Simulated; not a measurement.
# W: geometry relaxation

W (2 atoms in the cell), computed with DFT, PBE, plane waves, PAW, no spin polarisation.

Some settings of this run were made unusual or wrong on purpose.

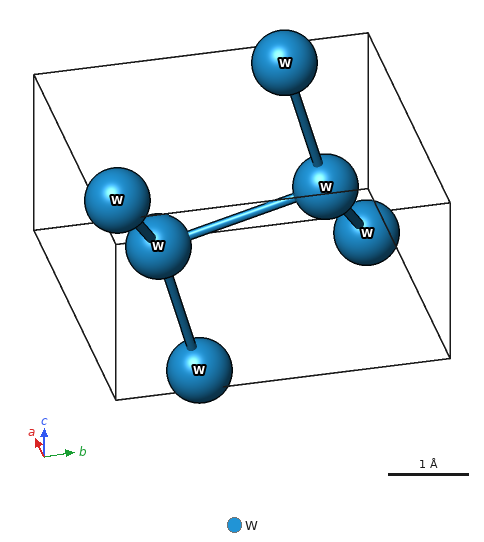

**Figure 1.** The input geometry (ball-and-stick view of the cell 2 times as large as that of the calculation, set on its symmetry axes, seen at an oblique angle). Near neighbours in the crystal (not all of them lie inside the picture): W has 6 W at 2.23 to 2.27 Å.

## Outcome

- outcome: converged
- space group (tolerance 0.01 Å): I4₁/amd (141)
- electrons treated: 28
- free energy: −20757.9609 eV
- Fermi energy: 35.130 eV
- pressure: 330.18 GPa
- final volume: 21.14 Å³
- largest force (length of the vector) at the end: under 0.001 eV/Å
- final cell: a = 3.253 Å, b = 3.253 Å, c = 3.253 Å, α = 97.03°, β = 97.03°, γ = 139.05°
- hardware: 1 thread of Intel Xeon @ 2.90GHz (Ice Lake), 64 GiB of memory available, shared host
- wall time: 17 s
- peak memory: 0.44 GiB

## What went wrong

This input holds a deliberate fault: a smearing of electronvolts (`scf.occupations`). So wide a smearing fills empty bands and washes out gaps and moments. The run converged all the same; its numbers are those of the faulty input and shouldn't be used.

## Input file
```yaml
crystal:
  lattice:
    - [-2.1585386478, 2.1585386478, 1.1343942254]
    - [2.1585386478, -2.1585386478, 1.1343942254]
    - [2.1585386478, 2.1585386478, -1.1343942254]
  atoms:
    - { symbol: W, position: [-0.375, -0.125, -0.25] }
    - { symbol: W, position: [0.375, 0.125, 0.25] }
kpoints:
  mp_grid: { grid: [16, 16, 16] }
scf:
  occupations: { method: methfessel_paxton, width: 1.0 }
  max_iter: 60
hamiltonian:
  xc: pbe
  pseudopotentials: { kind: paw }
output:
  forces: true
  stress: true
relax:
  f_tol: 0.005
  max_steps: 30
  cell: { stress_tol: 0.35, fix: [volume] }
```

Run as:
```bash
dft run input.yaml --threads 1 --pin off --max-ram 2048MiB --backend cpu --events-out ev --progress --plain --runs-dir out
```

## Output
```
The last accepted step is kept in [file] (removed where the run ends without a failure and the disk answers)
band count auto-derived: 19 (N_el = 28.0; filled up to band 14; 18 by the electrons, moments and atoms)
Engine: dft, x86_64-unknown-linux-gnu
Pseudopotentials: kind: paw
Pseudopotential: W, paw, valence charge 14, recommended cutoff 420 eV (normal), W.paw
Functional definition: PBE
  parameter kappa = 0.804
  parameter beta = 0.06672455060314922
  exchange = pbe_x(kappa = kappa, mu = beta*pi^2/3)
  correlation = pbe_c(beta = beta)
Crystal: 2 atoms, lattice volume = 21.142 Å³
Basis set: ecut = 420 eV, 427 PW (Γ), exchange–correlation on 48×48×48 points (8 copies of the dense FFT grid, shifted against one another)
Bands: 19, of which v1, the nominal top of the filled ones, is band 14 counted from 1 (13 counted from 0)
Symmetry: 16 space group operations
Space group: I41/amd (ITA 141), of the structure as read, at distance tolerance 2.8e-5 Å
k-points: 349 of 4096
Non-local potential: W, projectors of the file, l = 0: 3, l = 1: 2, l = 2: 2, l = 3: 1
PAW form: soft (Blöchl's): semilocal exchange-correlation on the pseudo side does not see the compensation charge
PAW one-centre angular grid: W, 590 points (default); XC on 64 Gauss nodes
Initial density: superposition of atomic densities (neutral atoms: chi_scale 0, normalization atom), corrected by the library's trained network
Initial wavefunctions: pseudopotential atomic-orbital guess
Functional: x = pbe(κ = 0.804, μ = 0.2195149727645171), c = pbe(β = 0.06672455060314922)
SCF iter   1: F=—  HF=-20757.982257 eV  |F-HF|=—  |Δ(HF+E_count)|=         —  Δρ=2.41e-2  dr2=6.51e-2  ethr=1.77e-3  ⟨swp⟩=4.9  Hψ=30665  notcnv=0
preconditioner: auto → none  [metal: Δε(μ)=0.002 eV  Ē_g=9.524 eV  σ=1.000 eV  W_gap=0.00  n_scr=4 (ndim 8)  ℏωp=28.0 eV  f_vac=0.000  D(μ)=0.99/eV (n_scr^D=4)  sad-step TF]
SCF iter   2: F=—  HF=-20757.968555 eV  |F-HF|=—  |Δ(HF+E_count)|=   1.37e-2  S|Δr|=    0.00e0  Δρ=1.44e-2  dr2=2.50e-2  ethr=2.32e-4  ⟨swp⟩=1.0  Hψ=9423  notcnv=0
SCF iter   3: F=—  HF=-20757.959500 eV  |F-HF|=—  |Δ(HF+E_count)|=   9.05e-3  S|Δr|=    0.00e0  Δρ=7.82e-4  dr2=4.51e-5  ethr=8.92e-5  ⟨swp⟩=2.0  Hψ=8746  notcnv=0
SCF iter   4: F=—  HF=-20757.959523 eV  |F-HF|=—  |Δ(HF+E_count)|=   2.27e-5  S|Δr|=    0.00e0  Δρ=1.26e-4  dr2=2.05e-6  ethr=1.61e-7  ⟨swp⟩=2.1  Hψ=11305  notcnv=0
SCF iter   5: F=-20757.959522 eV  HF=-20757.959522 eV  |F-HF|=9.60e-10  |Δ(HF+E_count)|=   6.58e-7  S|Δr|=    0.00e0  Δρ=1.39e-5  dr2=9.99e-9  ethr=3.57e-10  ⟨swp⟩=5.7  Hψ=26405  notcnv=0
SCF 1 converged in 5 iterations: F = -20757.959522 eV  dr2 = 9.99e-9
  greatest PAW one-centre occupation: 0.999 electrons in one spin orbital (limit 2), on the W atom at site 1 (counted from 0), in its partial waves of l = 0
relax step   1: F+E_penalty+E_count = -20757.95952248 eV  Δ(F+E_penalty+E_count) = +0.000e0 eV  max|allowed force component| = 6.939e-18 eV/Å  Δτ_max = 0.0000 Å  P = +330.134 GPa  Ω = 21.142 Å³  fix = [volume]  reactions: volume +330.134 GPa  (5 SCF iters, dr2 threshold 1.00e-7 eV, accepted)
Basis set: ecut = 420 eV, 419 PW (Γ), exchange–correlation on 48×48×48 points (8 copies of the dense FFT grid, shifted against one another)
Initial density: handed on by an earlier stage of this run
Initial wavefunctions: those handed on with the density
iter 1 solved again at ethr=5.47e-7 eV; its pass at ethr=3.10e-3 eV (dr2=1.53e-4 eV) is discarded
SCF iter   1: F=—  HF=-20757.960957 eV  |F-HF|=—  |Δ(HF+E_count)|=         —  Δρ=1.22e-3  dr2=2.59e-4  ethr=5.47e-7  ⟨swp⟩=3.0  Hψ=35432  notcnv=0
eigensolver tolerance schedule calibrated: the retry pair's looser diagonalisation under-reported the residual by θ = 0.41 (0.11/decade); ethr = c·dr2/N_el runs at the constant in force after the calibration composes with the one it found (an armed cap, an earlier calibration), c = 8.5e-2
preconditioner: auto → none  [metal: Δε(μ)=0.006 eV  Ē_g=9.550 eV  σ=1.000 eV  W_gap=0.01  n_scr=4 (ndim 8)  ℏωp=28.0 eV  f_vac=0.000  D(μ)=0.99/eV (n_scr^D=4)]
SCF iter   2: F=—  HF=-20757.960854 eV  |F-HF|=—  |Δ(HF+E_count)|=   1.03e-4  S|Δr|=    0.00e0  Δρ=3.78e-4  dr2=1.85e-5  ethr=5.47e-7  ⟨swp⟩=2.7  Hψ=11081  notcnv=0
SCF iter   3: F=-20757.960844 eV  HF=-20757.960844 eV  |F-HF|=1.45e-8  |Δ(HF+E_count)|=   9.36e-6  S|Δr|=    0.00e0  Δρ=6.91e-5  dr2=1.96e-7  ethr=6.04e-10  ⟨swp⟩=3.9  Hψ=29882  notcnv=0
SCF 2 converged in 3 iterations: F = -20757.960844 eV  dr2 = 1.96e-7
relax step   2: F+E_penalty+E_count = -20757.96084449 eV  Δ(F+E_penalty+E_count) = -1.322e-3 eV  max|allowed force component| = 3.469e-18 eV/Å  Δτ_max = 0.0000 Å  P = +330.197 GPa  Ω = 21.142 Å³  energy of the carried Pulay correction = +5.263e-6 eV  fix = [volume]  reactions: volume +330.197 GPa  (3 SCF iters, dr2 threshold 2.00e-7 eV, accepted)
iter 1 solved again at ethr=1.41e-8 eV; its pass at ethr=3.10e-3 eV (dr2=3.94e-6 eV) is discarded
SCF iter   1: F=—  HF=-20757.960919 eV  |F-HF|=—  |Δ(HF+E_count)|=         —  Δρ=1.99e-4  dr2=7.65e-6  ethr=1.41e-8  ⟨swp⟩=3.0  Hψ=35518  notcnv=0
preconditioner: auto → none  [metal: Δε(μ)=0.012 eV  Ē_g=9.550 eV  σ=1.000 eV  W_gap=0.01  n_scr=4 (ndim 8)  ℏωp=28.0 eV  f_vac=0.000  D(μ)=0.99/eV (n_scr^D=4)]
SCF iter   2: F=—  HF=-20757.960912 eV  |F-HF|=—  |Δ(HF+E_count)|=   6.28e-6  S|Δr|=    0.00e0  Δρ=4.96e-5  dr2=4.64e-7  ethr=1.41e-8  ⟨swp⟩=2.7  Hψ=11420  notcnv=0
SCF iter   3: F=-20757.960912 eV  HF=-20757.960912 eV  |F-HF|=4.47e-10  |Δ(HF+E_count)|=   2.09e-7  S|Δr|=    0.00e0  Δρ=4.71e-6  dr2=1.12e-9  ethr=7.14e-10  ⟨swp⟩=5.0  Hψ=21950  notcnv=0
SCF 3 converged in 3 iterations: F = -20757.960912 eV  dr2 = 1.12e-9
relax step   3: F+E_penalty+E_count = -20757.96091222 eV  Δ(F+E_penalty+E_count) = -6.773e-5 eV  max|allowed force component| = 5.204e-18 eV/Å  Δτ_max = 0.0000 Å  P = +330.182 GPa  Ω = 21.142 Å³  energy of the carried Pulay correction = +4.311e-6 eV  fix = [volume]  reactions: volume +330.182 GPa  (3 SCF iters, dr2 threshold 2.00e-7 eV, accepted)
Initial wavefunctions: pseudopotential atomic-orbital guess (no wavefunctions were taken with the density)
iter 1 solved again at ethr=1.71e-9 eV; its pass at ethr=3.10e-3 eV (dr2=4.79e-7 eV) is discarded
SCF iter   1: F=—  HF=-20757.960914 eV  |F-HF|=—  |Δ(HF+E_count)|=         —  Δρ=8.46e-6  dr2=1.90e-9  ethr=1.71e-9  ⟨swp⟩=5.1  Hψ=56623  notcnv=0
preconditioner: auto → none  [metal: Δε(μ)=0.013 eV  Ē_g=9.550 eV  σ=1.000 eV  W_gap=0.01  n_scr=4 (ndim 8)  ℏωp=28.0 eV  f_vac=0.000  D(μ)=0.99/eV (n_scr^D=4)]
SCF iter   2: F=-20757.960911 eV  HF=-20757.960911 eV  |F-HF|=7.24e-10  |Δ(HF+E_count)|=   2.66e-6  S|Δr|=    0.00e0  Δρ=4.33e-6  dr2=4.66e-10  ethr=3.50e-12  ⟨swp⟩=3.5  Hψ=25875  notcnv=0
SCF 4 converged in 2 iterations: F = -20757.960911 eV  dr2 = 4.66e-10
relax step   4: F+E_penalty+E_count = -20757.96091141 eV  Δ(F+E_penalty+E_count) = +8.095e-7 eV  max|allowed force component| = 8.674e-19 eV/Å  Δτ_max = 0.0000 Å  P = +330.183 GPa  Ω = 21.142 Å³  fix = [volume]  reactions: volume +330.183 GPa  stress off target by 7.05e-3 GPa on what of the cell is left free  SCF on the basis re-selected at this cell (its energy is not comparable with the rows above)  (2 SCF iters)
```

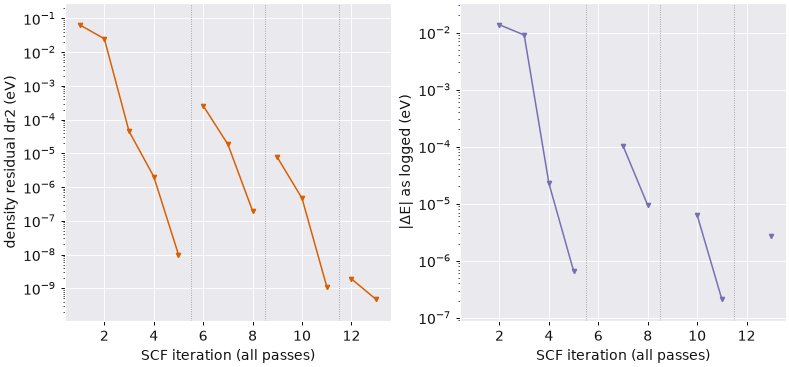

**Figure 2.** Convergence of the self-consistent field: density residual dr2 and size of the energy change against the SCF iteration. The dotted lines part the SCF passes of the relaxation: geometry steps, rejected trials and re-solves on a re-selected basis. The passes take 5, 3, 3 and 2 iterations.

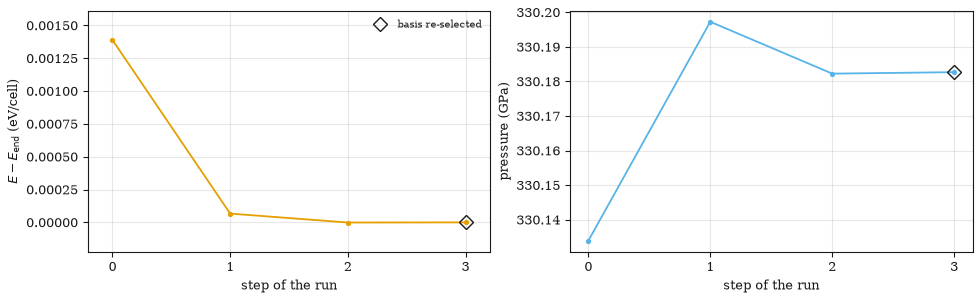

**Figure 3.** Progress of the relaxation, step by step (the first geometry is step 0 here and step 1 in the log). The energy falls by 1.4 meV per cell of the calculation in 2 geometry steps. All forces vanish by symmetry, so only the cell relaxes. Pressure: 330.13 GPa at the start and 330.18 GPa at the end. The atoms keep their places relative to the cell (all moves are under 0.005 Å). Among the contacts that change: W1–W1 2.269 → 2.276 Å. The space group stays I4_1/amd (No. 141). A last SCF at the same geometry on a re-selected plane-wave basis shifts the energy by +0.0 meV per cell of the calculation. (Atoms are counted from 1 in the order of the input.)

```
basis re-selected at this cell: Δ(F+E_penalty+E_count) = +8.095e-7 eV, ΔP = +0.000 GPa vs the last step (what re-selecting the basis moved, of the pressure what is left beyond the Pulay correction that the steps carried, after the strain that the cell walked since its last selection, with what the two solves' SCF thresholds leave and, on support functions, any second-order correction that the steps lacked; it is no measure of the basis error at this ecutwfc). This SCF's stress stands 7.05e-3 GPa from its target on what of the cell is left free (relax.cell.stress_tol is 3.50e-1 GPa) and its largest allowed force component is 8.67e-19 eV/Å (relax.f_tol is 5.00e-3 eV/Å): within both
SCF converged after 2 iterations
Stability not checked: this state was not tested for a lower state beside it, because cold or Methfessel-Paxton smearing, or corrected tetrahedra, fill the levels in a way that the test cannot read (fill_not_monotonic; see scf.lower_state_search)
Free energy (F): -20757.960911 eV
Harris-Foulkes:  -20757.960911 eV  (|F-HF|=7.24e-10)
Internal energy: -20757.983934 eV  (E = F + TS)
E sigma→0 (E₀):  -20757.966667 eV
Entropy (-TS):   0.023023 eV (11.511 meV/atom)
Fermi energy:    35.129588 eV
--- Per-component energies (eV) ---
  E_band       = 164.179642
  E_kinetic    = 963.762768
  E_local      = -701.711727  (includes V_loc(G=0)·N_el)
  E_nonlocal   = 17.768146
  E_hartree    = 322.354561
  E_xc         = -550.874125
  E_vxc        = -500.238222  (∫ρ·V_xc dr)
  E_paw        = -17134.311894  (= ΣΔE_a)
  E_vpaw       = -260.110274  (= ΣTr[D̂ρ^β])
  E_aug_tail   = -0.000143  (compensation charges beyond the density's cutoff)
  E_ewald      = -3674.971519
  E_smearing   = 0.023023  (= −TS)
  E_closure    = 0.000000  (closes the sum)
  Σ components = -20757.960911   (vs F -20757.960911, Δ=0.00e0)
--- Forces (eV/Å), atoms counted from 1 ---
  atom   1  W      0.00000000     0.00000000     0.00000000
  atom   2  W     -0.00000000     0.00000000     0.00000000
  max |Σ_I F_I| component: 1.39e-17 eV/Å
--- Stress (GPa, compression-positive) ---
      330.186209       0.000000       0.000000
        0.000000     330.186209      -0.000000
        0.000000       0.000000     330.175639
  P = ⅓ Tr σ = 330.1827 GPa (3301.827 kbar)
--- Relaxed structure (3 steps of the walk, 3 accepted, 1 SCFs on fresh bases) ---
  F+E_penalty+E_count = -20757.96091141 eV   max|allowed force component| = 8.674e-19 eV/Å   (the final SCF, on the basis selected at the relaxed cell)
  cell:  # Å, volume = 21.1419 Å³
    - [-2.1550841957417264, 2.1550841957417264, 1.1380338522754052]
    - [2.1550841957417264, -2.1550841957417264, 1.1380338522754052]
    - [2.1550841957417264, 2.1550841957417264, -1.1380338522754052]
  atoms:
    - { symbol: W, position: [-0.37499999999999994, -0.12500000000000003, -0.24999999999999997] }
    - { symbol: W, position: [0.37499999999999994, 0.12500000000000003, 0.24999999999999997] }
```

## Trajectory as extended XYZ (Å, eV, eV/Å), 4 frames, from step=1 to step=4
```
2
Lattice="-2.1585 2.1585 1.1344 2.1585 -2.1585 1.1344 2.1585 2.1585 -1.1344" Properties=species:S:1:pos:R:3:forces:R:3 step=1 energy=-20757.95952 pressure_GPa=330.13
W     0.0000   -1.0793   -0.2836    0.0000   0.0000   0.0000
W     0.0000    1.0793    0.2836    0.0000   0.0000   0.0000
2
Lattice="-2.1543 2.1543 1.1388 2.1543 -2.1543 1.1388 2.1543 2.1543 -1.1388" Properties=species:S:1:pos:R:3:forces:R:3 step=2 energy=-20757.96084 pressure_GPa=330.20
W     0.0000   -1.0772   -0.2847    0.0000   0.0000   0.0000
W     0.0000    1.0772    0.2847    0.0000   0.0000   0.0000
2
Lattice="-2.1551 2.1551 1.1380 2.1551 -2.1551 1.1380 2.1551 2.1551 -1.1380" Properties=species:S:1:pos:R:3:forces:R:3 step=3 energy=-20757.96091 pressure_GPa=330.18
W     0.0000   -1.0775   -0.2845    0.0000   0.0000   0.0000
W     0.0000    1.0775    0.2845    0.0000   0.0000   0.0000
2
Lattice="-2.1551 2.1551 1.1380 2.1551 -2.1551 1.1380 2.1551 2.1551 -1.1380" Properties=species:S:1:pos:R:3:forces:R:3 step=4 energy=-20757.96091 pressure_GPa=330.18
W     0.0000   -1.0775   -0.2845    0.0000   0.0000   0.0000
W     0.0000    1.0775    0.2845    0.0000   0.0000   0.0000
```
